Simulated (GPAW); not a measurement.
**Single-point calculation of MoTe2**

System: MoTe2 (slab, 3 atoms in the cell).
Method: DFT, PBE, numerical atomic orbitals sz(dzp), PAW (GPAW 26.7.0).

The geometry comes from this level: r2SCAN. Figures and captions count atoms from 1; the log counts them from 0 in places.

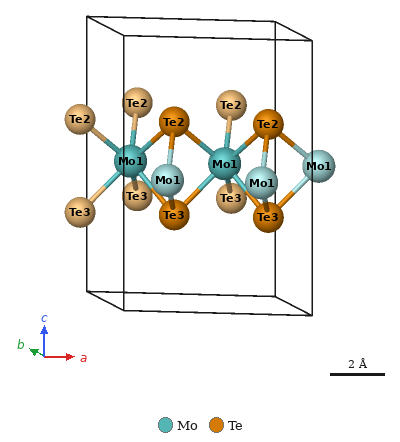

Fig. 1: The structure (ball-and-stick view of the 2 × 1 repeat of the cell, with the vacuum cut short, seen slightly off an axis; neighbours outside the cell are drawn fainter; atoms are numbered from 1 in the order of the input).

**Input**
```python
import json
from ase import Atoms
from gpaw import GPAW, PW, FermiDirac

atoms = Atoms(['Mo', 'Te', 'Te'],
              cell=[[3.56136147, 0.0, 0.0], [-1.78068073, 3.0842295, 0.0], [0.0, 0.0, 31.53418256]],
              scaled_positions=[[0.333333333, 0.666666667, 0.285404576], [0.666666667, 0.333333333, 0.342137729], [0.666666667, 0.333333333, 0.228671423]],
              pbc=True)
calc = GPAW(mode='lcao', basis='sz(dzp)', h=0.2, xc='PBE', kpts={'size': (6, 6, 1), 'gamma': True},
            occupations=FermiDirac(0.02), maxiter=100, legacy_gpaw=True, txt='gpaw.txt')
atoms.calc = calc
res = {'energy': atoms.get_potential_energy(force_consistent=True)}
res['electrons'] = calc.get_number_of_electrons()
res['k'] = calc.get_ibz_k_points().tolist()
res['levels'] = [calc.get_eigenvalues(kpt=i).tolist() for i in range(len(res['k']))]
points = [[0.0, 0.0, 0.0], [0.5, 0.0, 0.0], [0.333333, 0.333333, 0.0]]
bands = calc.fixed_density(kpts=points, symmetry='off', txt='bands.txt')
res['points'] = [bands.get_eigenvalues(kpt=i).tolist() for i in range(len(points))]
json.dump(res, open('results.json', 'w'))
print('free energy (eV):', round(res['energy'], 5))
```

Hardware: 1 thread of Intel Xeon (Sapphire Rapids), 16 GiB of memory available, shared host.

Run as:
```bash
python run.py
```

**Log**
```
___ ___ ___ _ _ _
 |   |   |_  | | | |
 | | | | | . | | | |
 |__ |  _|___|_____|  26.7.0
 |___|_|

OpenMP: False

Versions:

Paths:

Git-hashes:

OMP_NUM_THREADS: 1

Input parameters:
  basis: sz(dzp)
  h: 0.2
  kpts: {gamma: True,
         size: (6, 6, 1)}
  maxiter: 100
  mode: lcao
  occupations: {fixmagmom: False,
                name: fermi-dirac,
                width: 0.02}
  xc: PBE

System changes: positions, numbers, cell, pbc, initial_charges, initial_magmoms

Initialize ...

species:
  Mo:
    name:    Molybdenum
    id:
    Z:       42.0
    valence: 14
    core:    28
    charge:  0.0  # [|e|]
    compensation charges:
      type: gauss
      rc: 0.38  # [Å]
      lmax: 2
    cutoffs:
      filter: 2.16  # [Å]
      core: 1.42  # [Å]
    projectors
    | kind |    occ | energy [eV] | rcut [Å] |
    |------|--------|-------------|----------|
    |   4s |  2.000 |     -64.307 |    1.238 |
    |   5s |  1.000 |      -4.084 |    1.238 |
    |   4p |  6.000 |     -38.491 |    1.296 |
    |   5p |  0.000 |      -1.044 |    1.296 |
    |   4d |  5.000 |      -3.754 |    1.296 |
    |    d |        |      23.458 |    1.296 |

    LCAO basis set for Mo:
      Name: sz(dzp)
      Number of radial functions: 5
      Number of spherical harmonics: 13
        l=0, rc=3.5469 Bohr: 4s-sz confined orbital
        l=0, rc=10.0469 Bohr: 5s-sz confined orbital
        l=1, rc=4.0781 Bohr: 4p-sz confined orbital
        l=1, rc=14.0938 Bohr: 5p-sz confined orbital
        l=2, rc=7.2031 Bohr: 4d-sz confined orbital
      Number of RI-basis functions 0

  Te:
    name:    Tellurium
    id:
    Z:       52.0
    valence: 6
    core:    46
    charge:  0.0  # [|e|]
    compensation charges:
      type: gauss
      rc: 0.36  # [Å]
      lmax: 2
    cutoffs:
      filter: 2.09  # [Å]
      core: 3.17  # [Å]
    projectors
    | kind |    occ | energy [eV] | rcut [Å] |
    |------|--------|-------------|----------|
    |   5s |  2.000 |     -15.089 |    1.180 |
    |   5p |  4.000 |      -5.955 |    1.196 |
    |    s |        |      12.123 |    1.180 |
    |    p |        |      21.256 |    1.196 |
    |    d |        |       0.000 |    1.238 |

    LCAO basis set for Te:
      Name: sz(dzp)
      Number of radial functions: 2
      Number of spherical harmonics: 4
        l=0, rc=6.2500 Bohr: 5s-sz confined orbital
        l=1, rc=8.0156 Bohr: 5p-sz confined orbital
      Number of RI-basis functions 0

Reference energy: -479715.439499  # eV

Spin-paired calculation

Convergence criteria:
 Maximum [total energy] change in last 3 cyles: 0.0005 eV / valence electron
 Maximum integral of absolute [dens]ity change: 0.0001 electrons / valence electron
 Maximum integral of absolute [eigenst]ate change: 4e-08 eV^2 / valence electron
 Maximum number of scf [iter]ations: 100
 (Square brackets indicate name in SCF output, whereas a 'c' in
 the SCF output indicates the quantity has converged.)

Symmetries present (total): 1

  ( 1  0  0)
  ( 0  1  0)
  ( 0  0  1)

36 k-points: 6 x 6 x 1 Monkhorst-Pack grid + [1/12,1/12,0.000000]
20 k-points in the irreducible part of the Brillouin zone
       k-points in crystal coordinates                weights
   0:     0.00000000    0.00000000    0.00000000          1/36
   1:     0.00000000    0.16666667    0.00000000          2/36
   2:     0.00000000    0.33333333    0.00000000          2/36
   3:     0.00000000    0.50000000    0.00000000          1/36
   4:     0.16666667   -0.33333333    0.00000000          2/36
   5:     0.16666667   -0.16666667    0.00000000          2/36
   6:     0.16666667    0.00000000    0.00000000          2/36
   7:     0.16666667    0.16666667    0.00000000          2/36
   8:     0.16666667    0.33333333    0.00000000          2/36
   9:     0.16666667    0.50000000    0.00000000          2/36
          ...
  19:     0.50000000    0.50000000    0.00000000          1/36

Wave functions: LCAO
  Diagonalizer: Serial LAPACK
  Atomic Correction: dense with blas
  Data-type: complex

Occupation numbers: Fermi-Dirac:
  width: 0.0200  # eV

Eigensolver
   LCAO using direct dense diagonalizer

Densities:
  Coarse grid: 16*16*156 grid
  Fine grid: 32*32*312 grid
  Total Charge: 0.000000

Density mixing:
  Method: separate
  Backend: msr1
  Linear mixing parameter: 0.05
  old densities: 10
  Width of damping distribution: 1.1
  Damping of long wavelength oscillations: 20

Hamiltonian:
  XC and Coulomb potentials evaluated on a 32*32*312 grid
  Using the PBE Exchange-Correlation functional
  Interpolation: tri-quintic (5. degree polynomial)
  Poisson solver: FastPoissonSolver using
    Stencil: 8*3+1=25 point O(h^6) finite-difference Laplacian
    FFT axes: [np.int64(0), np.int64(1), np.int64(2)]
    FST axes: []

XC parameters: PBE with 2 nearest neighbor stencil

Memory estimate:
  Process memory now: 141.07 MiB
  Calculator: 41.62 MiB
    Density: 26.94 MiB
      Arrays: 7.92 MiB
      Localized functions: 12.93 MiB
      Mixer: 6.09 MiB
    Hamiltonian: 6.01 MiB
      Arrays: 5.18 MiB
      XC: 0.00 MiB
      Poisson: 0.00 MiB
      vbar: 0.83 MiB
    Wavefunctions: 8.66 MiB
      C [qnM]: 0.13 MiB
      S, T [2 x qmm]: 0.27 MiB
      P [aqMi]: 0.02 MiB
      BasisFunctions: 8.25 MiB
      Eigensolver: 0.00 MiB

Total number of cores used: 1

Number of atoms: 3
Number of atomic orbitals: 21
Number of bands in calculation: 20
Number of valence electrons: 26
Bands to converge: occupied

... initialized

Initializing position-dependent things.

Density initialized from atomic densities

           Te

        Mo

           Te

Atomic positions and initial magnetic moments

Positions:
   0 Mo     0.000000    2.056153    9.000000    ( 0.0000,  0.0000,  0.0000)
   1 Te     1.780681    1.028076   10.789034    ( 0.0000,  0.0000,  0.0000)
   2 Te     1.780681    1.028076    7.210966    ( 0.0000,  0.0000,  0.0000)

Unit cell:
           periodic     x           y           z      points  spacing
  1. axis:    yes    3.561361    0.000000    0.000000    16     0.1928
  2. axis:    yes   -1.780681    3.084230    0.000000    16     0.1928
  3. axis:    yes    0.000000    0.000000   31.534183   156     0.2021

  Lengths:   3.561361   3.561361  31.534183
  Angles:   90.000000  90.000000 120.000000

Effective grid spacing dv^(1/3) = 0.2055

iter:   1   -16.479441        c
iter:   2   -16.412129        c -1.28
iter:   3   -16.686374        c -1.31
iter:   4   -16.111886        c -1.31
iter:   5   -16.108970        c -2.35
iter:   6   -16.108181c       c -2.60
iter:   7   -16.108146c       c -3.33
iter:   8   -16.108110c       c -3.33
iter:   9   -16.108110c       c -4.44c

Converged after 9 iterations.

Dipole moment: (3.767688, -1.259072, -0.000067) |e|*Ang

Energy contributions relative to reference atoms: (reference = -479715.439499)

Kinetic:        +11.010838
Potential:      -12.547946
External:        +0.000000
XC:             -14.688436
Entropy (-ST):   -0.000000
Local:           +0.117434
SIC:             +0.000000
--------------------------
Free energy:    -16.108110
Extrapolated:   -16.108110

Showing only first 2 kpts
 Kpt  Band  Eigenvalues  Occupancy
  0    11     -3.32193    2.00000
  0    12     -2.54700    2.00000
  0    13      0.81395    0.00000
  0    14      0.81461    0.00000

  1    11     -2.99139    2.00000
  1    12     -2.75613    2.00000
  1    13     -0.15557    0.00000
  1    14     -0.00224    0.00000

Fermi level: -1.80610

Gap: 1.057 eV
Transition (v -> c):
  (s=0, k=14, n=12, [0.33, 0.33, 0.00]) -> (s=0, k=14, n=13, [0.33, 0.33, 0.00])
No difference between direct/indirect transitions

free energy (eV): -16.10811
```

**Key numbers**

```csv
quantity,value
outcome,converged
electrons treated,26
free energy relative to the program's reference atoms,−16.1081 eV
band gap,1.06 eV
wall time,18 s
peak memory,0.23 GiB
```
